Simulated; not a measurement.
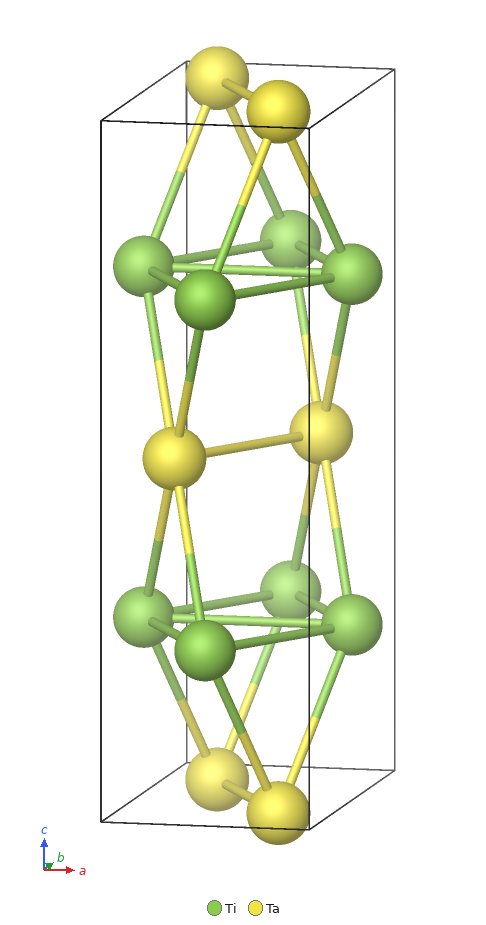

Ball-and-stick representation of a periodic structure, projected slightly off an axis. Thin lines show the conventional unit cell, with boundary atoms drawn in all their periodic places. Cell: a = 2.89 Å, b = 5.12 Å, c = 9.62 Å, α = 90.00°, β = 90.00°, γ = 90.00°.

Provenance: a structure type filled with these elements by a generator (whether the compound takes this form wasn't checked). Earlier steps of the study, as a rule a relaxation of our own, may have changed the cell and positions, so they can lie some per cent off the listed ones. The program was used for an electronic-structure calculation on it.

What is this?

Answer. The stoichiometry is TaTi. It is base-centred orthorhombic, space group Cccm (No. 66). The cell has 8 atoms, namely 4 Ta, 4 Ti. Around each Ti lie six Ti and four Ta (about 2.9 Å to Ti, 2.8 Å to Ta). Ta is coordinated by six Ta and four Ti (about 2.9 Å to Ta, 2.8 Å to Ti). Not all metal-metal contacts are counted. The bonds build a three-dimensional framework.

The numbers come from DFT r2SCAN, scalar-relativistic, plane waves, PAW, using E_cut = 500 eV, k-points about 0.14 Å⁻¹ apart, Gaussian smearing of 0.1 eV, no spin polarisation.

Metal or not?

Answer. A metal: bands cross the Fermi level.

Predict the Bader charges.

Answer. Ta -0.72 e; Ti +0.72 e.

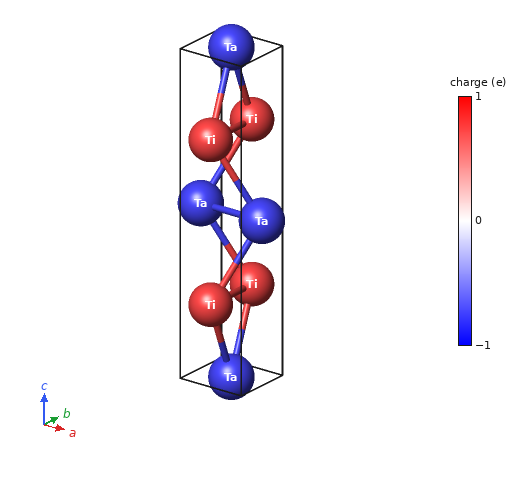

The atoms coloured by those charges. The run's cell of 4 atoms is drawn in a reduced setting, so axes and origin can differ from the first picture.

Is the structure relaxed at this level of theory?

Answer. No. All forces vanish to within 0.01 eV/Å. The pressure is -1.6 GPa, so the cell would contract.

Cost: the r2SCAN single point behind this (4 atoms in its input) needed 4.5 min of wall time on one thread of Arm Neoverse V2, with a peak memory of 1.6 GiB. The command was `dft run input.yaml --threads 1 --pin off --max-ram 3072MiB --backend cpu --events-out ev --progress --plain --runs-dir out`. The host was shared, so the time is rough. The program was a development build.
